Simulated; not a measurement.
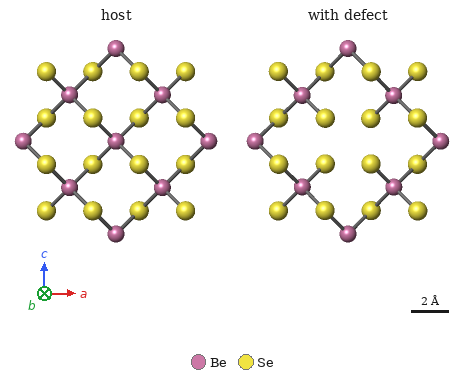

Left: perfect BeSe. Right: the same region with one point defect, after relaxing the atoms in a supercell of 64 sites. The picture is a ball-and-stick view of the atoms within 6.0 Å of one point, in a slice 3.4 Å thick across the line of sight, seen along the b axis.

Level of theory: DFT, PBEsol, PAW, plane waves. Settings: plane-wave cutoff 420 eV; k-point mesh 1 × 1 × 1; mesh shifted by (0.25, 0.25, 0.25); no spin polarisation. Fermi-Dirac smearing of 0.01 eV. A uniform background neutralises the charged cell. The axes drawn are those of the host's conventional cell.

### Which defect is it?

A beryllium atom is taken out (a vacancy).

The charge state of the cell is −2.

### What does the relaxation do around it?

Around the empty Be site the host had 4 Se at 2.22 Å; after relaxation the nearest atoms are 4 Se at 2.17 to 2.18 Å. Of the host's atoms, a beryllium atom moves furthest from its site, by 0.08 Å.

Limits of the set-up: the cell is charged, on a uniform background, and energies carry no finite-size correction.

Cost: the PBEsol relaxation behind this (63 atoms in its input) needed 4.5 s on one NVIDIA GB300 GPU, with 8 threads of Arm Neoverse V2. Launch command: `dft run in.yaml --threads 8 --pin off --max-ram 118750MiB --runs-dir r --events-out ev --progress --plain --backend cuda --devices 0,`. The machine was shared with other jobs. The program was a development build.
